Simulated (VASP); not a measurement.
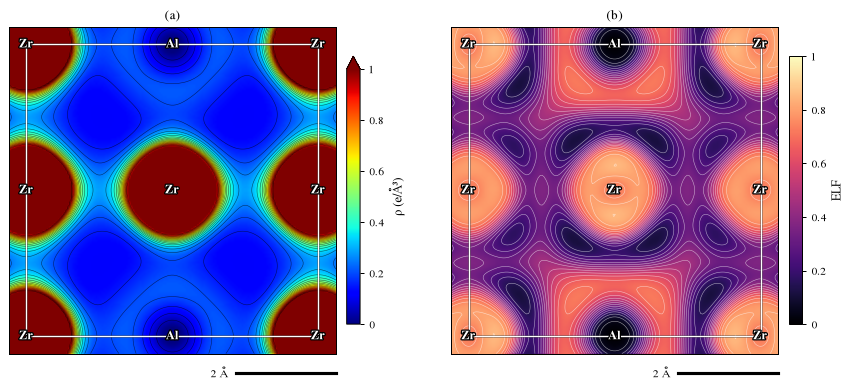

*Zr3Al. (a) valence electron density; (b) ELF on the (001) plane of the conventional cell.*

Space group Im-3m; a generated structure, not necessarily the stable one; computed pressure about −5 GPa in this cell.

These are results of Kohn-Sham DFT of a periodic cell, PBE, VASP PAW PBE potentials, recommended (VASP), not measurements.

The density is the valence pseudo-density of a PAW calculation; it isn't the true density close to the nuclei.

```xyz
8
Lattice="5.8480 0.0000 0.0000 0.0000 5.8480 0.0000 0.0000 0.0000 5.8480" Properties=species:S:1:pos:R:3 pbc="T T T"
Zr    2.9240    0.0000    0.0000
Zr    0.0000    2.9240    2.9240
Zr    0.0000    2.9240    0.0000
Zr    2.9240    0.0000    2.9240
Zr    0.0000    0.0000    2.9240
Zr    2.9240    2.9240    0.0000
Al    0.0000    0.0000    0.0000
Al    2.9240    2.9240    2.9240
```

Q: What do the fields say about this system?

A: Atoms in the plane: Zr and Al.
Zr–Zr (2.92 Å): the density is about 0.28 e/Å³ at the midpoint; the ELF is about 0.35 at the midpoint.
Zr–Al (2.92 Å): the density is about 0.19 e/Å³ at the midpoint; the ELF peaks at about 0.65 in the valence shell of Al, 1.0 Å from its nucleus, and is about 0.30 at the midpoint.
Between the atoms the lowest density in this plane is 0.11 e/Å³.
The features right at Zr lie inside the PAW spheres, where the map follows smoothed inner orbitals and isn't to be read closely.

The PBE single point behind this (4 atoms in its input) took 49 s (wall time) on one MPI rank of Intel Xeon Platinum 8559C (Emerald Rapids). Command: `mpirun -np 1 vasp_std > vasp.out`. The host was shared, so the time is rough.
